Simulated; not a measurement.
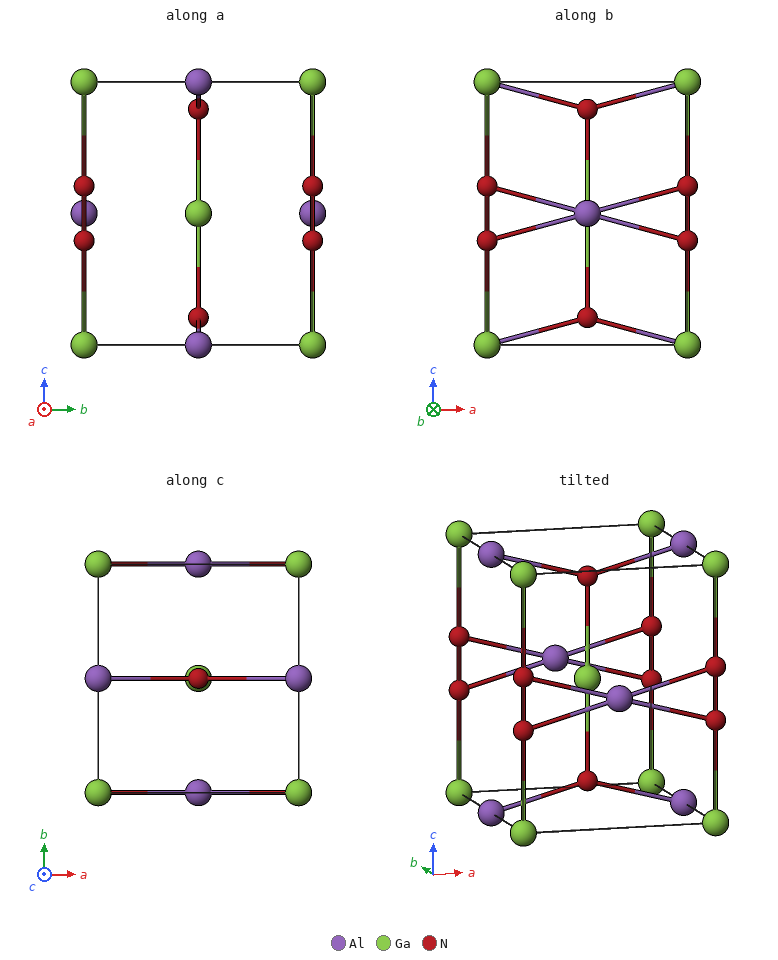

This ball-and-stick model is shown along the a axis, along the b axis, along the c axis and slightly off an axis. The wireframe shows the conventional unit cell.

Lattice parameters: a = 4.4583 Å, b = 5.0843 Å, c = 5.8511 Å, α = 90.000°, β = 90.000°, γ = 90.000°.

### From the views, write a CIF with its space group and independent sites, with free fractional coordinates to two decimals.

```cif
data_structure
_symmetry_space_group_name_H-M 'I m m m'
_symmetry_Int_Tables_number 71
_cell_length_a 4.4583
_cell_length_b 5.0843
_cell_length_c 5.8511
_cell_angle_alpha 90.000
_cell_angle_beta 90.000
_cell_angle_gamma 90.000
_cell_volume 132.63
loop_
_atom_site_label
_atom_site_type_symbol
_atom_site_symmetry_multiplicity
_atom_site_Wyckoff_symbol
_atom_site_fract_x
_atom_site_fract_y
_atom_site_fract_z
_atom_site_occupancy
Al1 Al 2 d 0.00 0.50 0.00 1
Ga1 Ga 2 a 0.50 0.50 0.50 1
N1 N 4 i 0.50 0.50 0.10 1
```

The structure comes from a random cell made by a generator, so it need not be a real form of the compound. The final geometry of a relaxation with DFT PBE, scalar-relativistic, plane waves, PAW is shown.

The PBE cell relaxation behind this (4 atoms in its input) took 58 s of wall time on one thread of Intel Xeon 6975P-C (Granite Rapids), with a peak memory of 0.73 GiB. The command was `dft run input.yaml --threads 1 --pin off --max-ram 2560MiB --backend cpu --events-out ev --progress --plain --runs-dir out`. The host was shared, so the time is rough. The program was a development build.
